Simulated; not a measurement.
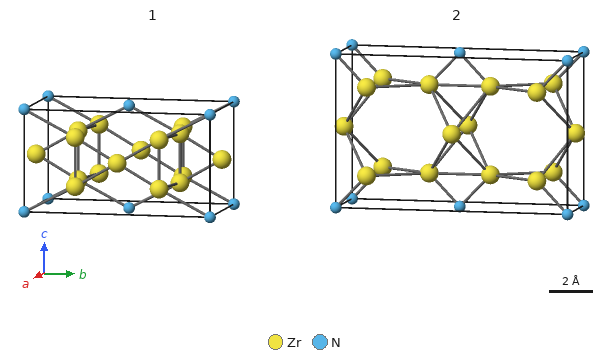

Two geometries of a crystal of Zr$_{5}$N (a generated structure, set up in Cmmm) (coarse preliminary run), drawn at one scale. One is the start of a relaxation, the other its converged end. The picture is a ball-and-stick view of the conventional cell (2 times the calculation's cell), seen slightly off an axis. Lengths and directions refer to the drawn axes.

These are results of DFT PBE, scalar-relativistic, plane waves, PAW, not measurements. Settings: plane-wave cutoff 420 eV; k-point mesh 4 × 4 × 4; occupations gaussian; smearing width 0.1 eV; no spin polarisation; cell and atoms relaxed; force threshold 0.04 eV/Å; at most 70 steps.

Which of the two is the end point?

Structure 2 is the relaxed one. The largest moves relative to the cell, 1.62 Å, are those of Zr atoms. N stays in place. The volume changes by +27.0 %, with a 4.976 → 3.382 Å (−32.0 %), b 8.956 → 11.167 Å (+24.7 %), c 4.853 → 7.274 Å (+49.9 %). Near-neighbour distances that change, for instance: Zr–Zr 2.333 → 4.612 Å, Zr–Zr 4.910 → 2.951 Å, Zr–Zr 2.324 → 4.192 Å, Zr–Zr 3.432 → 5.231 Å. New near contacts form: Zr–Zr (4.91 → 2.95 Å). Near contacts open: Zr–Zr (2.32 → 4.19 Å), Zr–Zr (2.33 → 4.61 Å). Among the angles between lasting bonds that change: Zr–Zr–Zr 160.3° → 65.4°, Zr–Zr–N 81.3° → 125.6°, Zr–N–Zr 125.5° → 87.5°. The space group stays Cmmm (No. 65). After 21 accepted moves (25 points after the start) the energy has fallen by 2763 meV per atom. Largest force component: 4.7 eV/Å at the start, 0.019 eV/Å at the end. Pressure: 40.04 GPa at the start and 0.01 GPa at the end. The line search rejected the trial step at point 23 of the run, counted from 0. At 3 points the geometry stayed and the basis and grid were re-selected for the new cell (energy shift of 26.5 meV per atom at most each time). The run took 2.2 min on 1 thread of Intel(R) Xeon(R) Platinum 8375C CPU @ 2.90GHz (Ice Lake), with other jobs on the host, peak memory 0.49 GiB.
